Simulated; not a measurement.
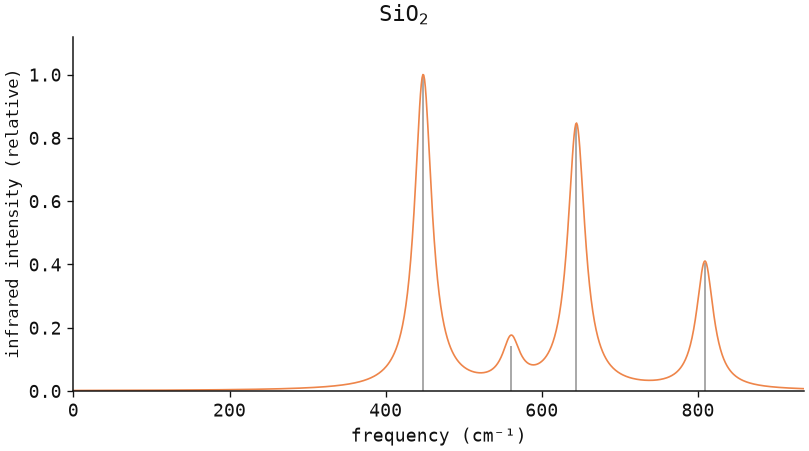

The figure shows the infrared spectrum of the zone-centre phonons for SiO₂, space group P4_2/mnm (No. 136) (cell built by us, not taken from a database). Lines are broadened by Lorentzians of 27 cm⁻¹ full width; the spectrum is scaled to its strongest line. These are zero-field (TO) frequencies; inactive modes don't show.

Structure:
```yaml
crystal:
  lattice:
    - [4.19463, 0.00000, 0.00000]
    - [0.00000, 4.19463, 0.00000]
    - [0.00000, 0.00000, 2.67845]
  atoms:
    - { symbol: Si, position: [0.50000, 0.50000, 0.50000] }
    - { symbol: Si, position: [0.00000, 0.00000, 0.00000] }
    - { symbol: O, position: [0.19394, 0.80606, 0.50000] }
    - { symbol: O, position: [0.80606, 0.19394, 0.50000] }
    - { symbol: O, position: [0.30606, 0.30606, 0.00000] }
    - { symbol: O, position: [0.69394, 0.69394, 0.00000] }
```

Calculation: perturbation theory at the zone centre of a relaxed insulator, optical modes (intensities summed over a level), dielectric tensors and Born charges, a negative frequency is imaginary, spin-unpolarised plane waves. Level: PBEsol.

- periodic directions: 3
- potentials: PAW
- wave cutoff: 420 eV
- k mesh: 6×6×8

Which are the strongest infrared lines?

Answer. The strongest infrared line is at 448.0 cm⁻¹, followed by 644.2 (84 % of it), 808.8 (41 % of it) and 560.7 (14 % of it).

Caveats: empty bands loosely converged; reference bands not vouched for.

Timing: the PBEsol phonon run behind this took 13 s of wall time on one NVIDIA H100 GPU, with 2 threads of AMD EPYC 7R13 (Zen 3). The host was shared, and the program was a development build.
